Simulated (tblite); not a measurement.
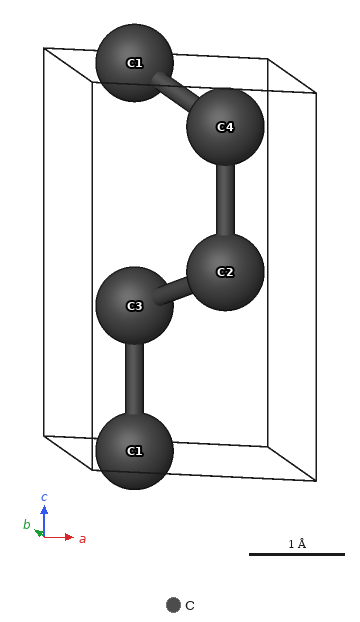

Fig. 1: The input geometry (ball-and-stick view of the cell of the calculation, seen slightly off an axis; atoms are numbered from 1 in the order of the input).

# C: single-point calculation

The run: single-point calculation of C (P6₃/mmc, 4 atoms in the cell). Method and program: with the settings of its input (tblite 0.8.0).

The structure was built on a prototype by a generator. The geometry comes from this level: r2SCAN. It belongs to a series of runs on one base structure; here: temperature = 0.001.

## Input file
```python
import json
from ase import Atoms
from ase.build import make_supercell
from ase.units import Bohr, GPa, Hartree
from tblite.interface import Calculator

atoms = Atoms(['C', 'C', 'C', 'C'],
              cell=[[2.50319537, 0.0, 0.0], [-1.25159769, 2.16783078, 0.0], [0.0, 0.0, 4.16886928]],
              scaled_positions=[[0.333333333, 0.666666667, 0.000231317], [0.666666667, 0.333333333, 0.500231317], [0.333333333, 0.666666667, 0.374768683], [0.666666667, 0.333333333, 0.874768683]],
              pbc=True)
cluster = make_supercell(atoms, [[4, 0, 0], [0, 4, 0], [0, 0, 2]])
calc = Calculator('GFN1-xTB', cluster.numbers, cluster.positions / Bohr, lattice=cluster.cell[:] / Bohr, periodic=cluster.pbc)
calc.set('temperature', 0.001 / Hartree)
calc.set('max-iter', 150)
res = calc.singlepoint()
levels = res.get('orbital-energies') * Hartree
nv = round(res.get('orbital-occupations').sum() / 2)
cells = len(cluster) // len(atoms)
out = {'energy_per_cell': res.get('energy') * Hartree / cells, 'homo': levels[nv - 1], 'lumo': levels[nv],
       'stress': (-res.get('virial') * Hartree / cluster.get_volume() / GPa).tolist(), 'charges': res.get('charges')[:len(atoms)].tolist(), 'electrons': 2 * nv / cells}
json.dump(out, open('results.json', 'w'))
for key, value in out.items():
    print(key, value)
```

Run as:
```bash
python run.py
```

## Log
```
------------------------------------------------------------
  cycle        total energy    energy error   density error
------------------------------------------------------------
      1     -273.0550523868  -2.7537246E+02   9.0819289E-01
      2     -273.0553250881  -2.7270128E-04   5.4356619E-01
      3     -273.0554772824  -1.5219434E-04   3.2812972E-05
      4     -273.0554772824  -7.7875484E-12   1.5408195E-07
------------------------------------------------------------

 total:                                   6.305 sec
energy_per_cell -232.19431244997722
homo -8.121992321730117
lumo -2.3423716949298172
stress [[-1.607824094547498, -0.00011311272867623652, 3.037299782381492e-07], [-0.00011311272867645607, -1.607955637923084, -1.7535860171488833e-07], [3.0372997764573213e-07, -1.7535860045748997e-07, -15.053732866390979]]
charges [-5.372338043319047e-07, 1.1684297951397582e-07, -1.6042009942651703e-09, 1.7417195885549575e-07]
electrons 16.0
```

## Results in brief

| quantity | value |
| --- | --- |
| outcome | converged |
| space group (tolerance 0.01 Å) | P6₃/mmc (194) |
| electrons treated | 16 |
| total energy | −232.1943 eV |
| band gap | 5.78 eV |
| pressure | −6.09 GPa |
| hardware | 1 thread of Intel Xeon @ 2.50GHz (Skylake/Cascade Lake), 32 GiB of memory available, shared host |
| wall time | 7.6 s |
| peak memory | 0.13 GiB |

## Remarks

Settings noted for this run: temperature = 0.001.
